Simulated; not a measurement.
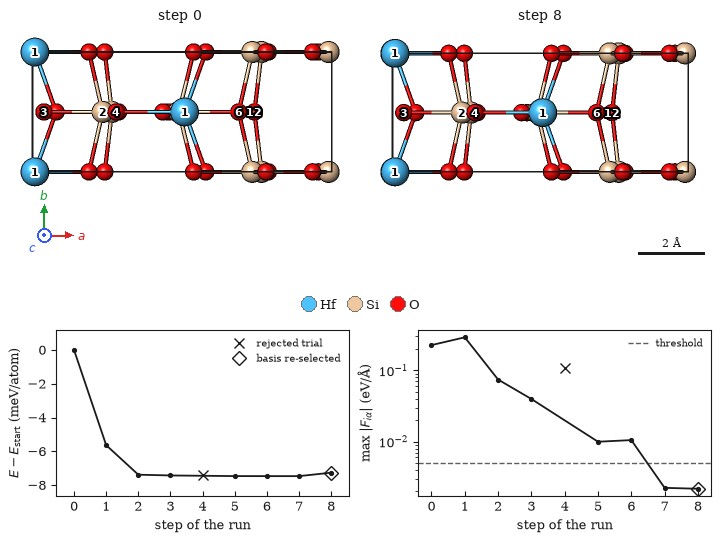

First and last geometry of a relaxation of a crystal of HfSi3O8 (built on the anatase host type), with the history of the run. Style: ball-and-stick. Shown: the conventional cell (2 times the calculation's cell), along the c axis. Lengths and directions refer to the drawn axes.

Method: DFT, r2SCAN, plane waves, PAW. Set-up: plane-wave cutoff 500 eV; k-point mesh 8 × 8 × 4; occupations fermi dirac; smearing width 0.02 eV; no spin polarisation; cell and atoms relaxed; force threshold 0.005 eV/Å.

**Did the run converge, and what did it change?**

It converged. Over 6 accepted moves (8 points after the start) the energy falls by 7.3 meV per atom. Largest force component: 0.23 eV/Å at the start, 0.0022 eV/Å at the end. The pressure goes from −7.19 to 0.03 GPa. The line search rejected the trial step at point 4 of the run, counted from 0. The SCF was repeated once at an unchanged geometry on a basis and grid sized afresh for the cell, which shifted the energy by 0.2 meV per atom at most. An O atom moves most relative to the cell: 0.016 Å along [−2 0 −1]. By element the largest moves are O 0.016 Å, Si 0.009 Å, Hf 0.009 Å. The volume changes by −3.2 %, with a 9.799 → 9.672 Å (−1.3 %), b 3.666 → 3.625 Å (−1.1 %), c 7.300 → 7.235 Å (−0.9 %). Near-neighbour distances that change, for instance: O–Si 1.876 → 1.847 Å, O–Si 1.887 → 1.864 Å, O–Si 1.763 → 1.740 Å, O–Si 1.803 → 1.781 Å. The space group stays Cm (No. 8). Cost: 29 s on 1 × NVIDIA H100 80GB HBM3 with 2 threads of AMD EPYC 7R13 Processor (Zen 3), with other jobs on the host, peak memory 1.3 GiB.

| step | E − E(0), meV/atom | largest force component, eV/Å | pressure, GPa | volume, Å³/atom | note |
| --- | --- | --- | --- | --- | --- |
| 0 | 0.00 | 0.2270 | -7.19 | 10.209 |  |
| 1 | -5.63 | 0.2920 | -3.07 | 10.026 |  |
| 2 | -7.38 | 0.0745 | 0.17 | 9.885 |  |
| 3 | -7.43 | 0.0397 | 0.06 | 9.886 |  |
| 4 | -7.41 | 0.1095 | -0.01 | 9.881 | rejected |
| 5 | -7.47 | 0.0100 | -0.01 | 9.884 |  |
| 6 | -7.47 | 0.0105 | 0.00 | 9.883 |  |
| 7 | -7.47 | 0.0022 | 0.00 | 9.883 |  |
| 8 | -7.26 | 0.0022 | 0.03 | 9.883 | same geometry, new basis |
